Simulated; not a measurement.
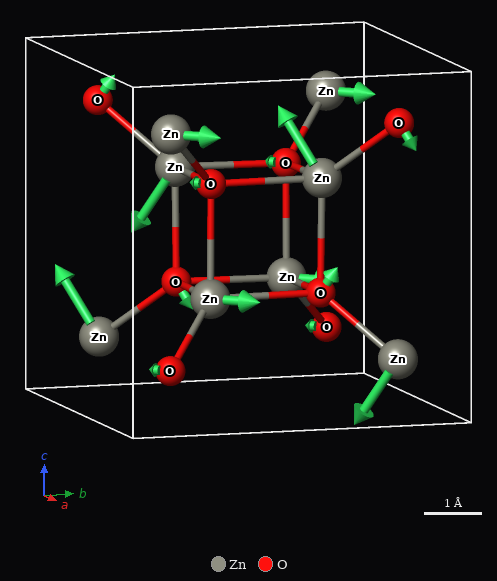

The lowest optical mode of solid ZnO (a generated structure), space group I-43m (No. 217), at the zone centre. The green arrows are the displacements of the atoms (eigenvector over the root of the mass), of arbitrary overall length and sign. The picture is a ball-and-stick view of the conventional cell (2 times the calculation's cell), seen slightly off an axis. Lengths and directions refer to the drawn axes.

The calculation used an electronic-structure code, DFT PBE, scalar-relativistic, plane waves, PAW. Set-up: plane-wave cutoff 420 eV; k-point mesh 6 × 6 × 6; occupations fixed; no spin polarisation.

Frequencies are those without the non-analytic (LO–TO) term.

**Is the structure stable against all modes at this point?**

Yes: this softest mode has a real frequency, and so have all others here. That speaks for this wave vector alone: the rest of the zone wasn't checked in this run. This is the T₁ mode (triply degenerate; one member of the set is drawn) at 13.4 meV, the lowest optical level, silent by symmetry (neither infrared- nor Raman-active). Atoms of one kind move against one another, with no net shift of any sublattice; it mainly bends the O–Zn bonds; the kinetic energy is shared as Zn 98 %, O 2 %.

Run time: the PBE phonon run behind this took 5.5 min of wall time on one thread of Arm Neoverse V2, with a peak memory of 1.7 GiB. Launch command: `dft run input.yaml --threads 1 --pin off --max-ram 2560MiB --backend cpu --events-out ev --progress --plain --runs-dir out`. The host was shared, so the time is rough. The program was a development build.
